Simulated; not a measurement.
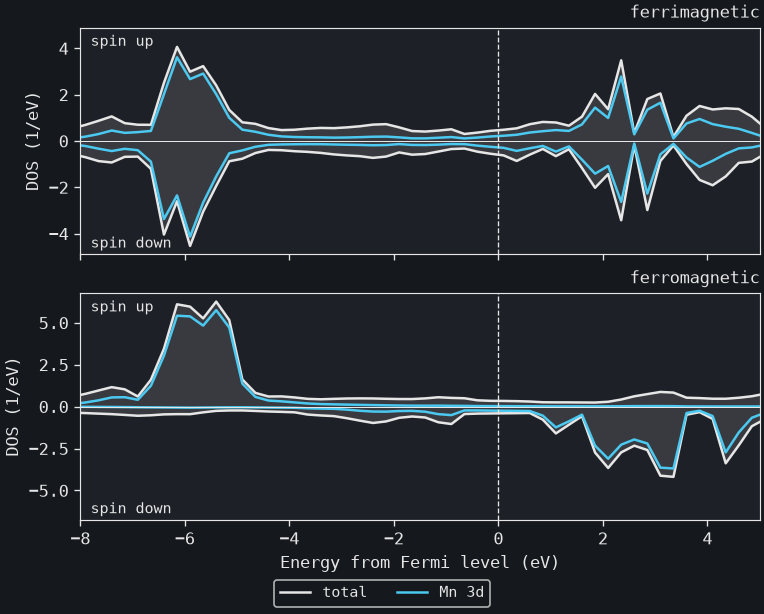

Spin-resolved densities of states of MnHg, space group P1, 4 atoms in the cell, in two magnetic states on the same cell (spin down negative; each from its own Fermi level). DFT with PBE0, PAW plane waves, spin-polarised, 3×6×6 k mesh, 420 eV cutoff, Fermi-Dirac smearing of 0.1 eV.

Question: How does the magnetic order change the electronic structure?

Answer: Ferrimagnetic: net moment 0.1 μB, local moments 9.1 μB in all, metal; ferromagnetic: net moment 8.5 μB, local moments 9.2 μB in all, metal.

Question: Which of these states is lowest in energy?

Answer: The two lowest lie within 6 meV an atom, the ferromagnetic one lower, which is too close to call at this level.

The atoms aren't at rest in this cell (largest force 2.4 eV/Å), so the relaxed material can differ. Spin-orbit coupling is left out, which matters for Hg.

Timing: of two timed runs behind this (inputs of 4 atoms), the shorter needed 8.8 min of wall time and the longer 12 min, on 2 threads (processor not recorded). The program was a development build.
